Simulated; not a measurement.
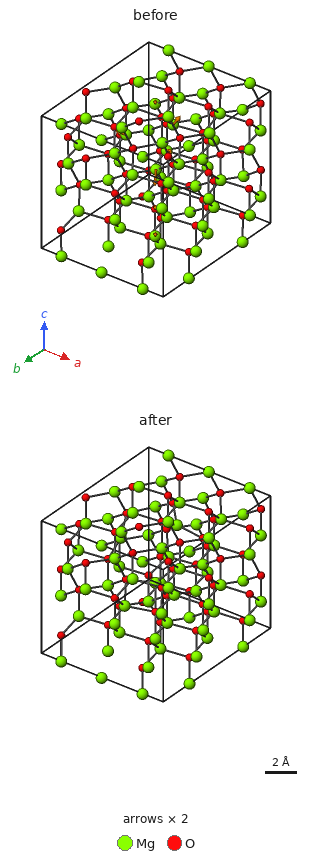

The structure of a defect cell of composition Mg48O47 (cell charge +2) before (top) and after (bottom) a relaxation, at one scale. The orange arrows give the displacements, 2 times their true length.

Style: ball-and-stick. Shown: the cell of the calculation (origin shifted), from a free direction.

All numbers below come from DFT, PBEsol, PAW, plane waves. (plane-wave cutoff 420 eV; k-point mesh 1 × 1 × 1; mesh shifted by (0.25, 0.25, 0.25); no spin polarisation; atoms relaxed in a fixed cell; force threshold 0.03 eV/Å; at most 80 steps)

Describe what moved and what it gained.

The energy falls by 3.310 eV per cell of the calculation in 5 accepted moves (6 points after the start). Largest force component: 2.6 eV/Å at the start, 0.019 eV/Å at the end. 1 step only repeated the SCF at the same geometry. The atom that moves furthest is a Mg atom (0.64 Å along −c). Largest moves by element: Mg 0.64 Å, O 0.18 Å. The cell stays as it was. Near-neighbour distances that change, for instance: Mg–O 3.017 → 2.203 Å, Mg–Mg 3.188 → 2.763 Å, Mg–Mg 3.163 → 2.763 Å, Mg–O 2.006 → 1.891 Å. New near contacts form, among them: Mg–O (3.02 → 2.20 Å). Among the angles between lasting bonds that change: Mg–O–Mg 102.5° → 120.2°, Mg–O–Mg 104.4° → 121.3°, Mg–O–Mg 105.6° → 88.8°. Cost: 5.7 s on 1 × NVIDIA GB200 with 8 threads of Arm Neoverse-V2, peak memory 1.9 GiB.

Limits of the set-up: the cell is charged, on a uniform background, and energies carry no finite-size correction.
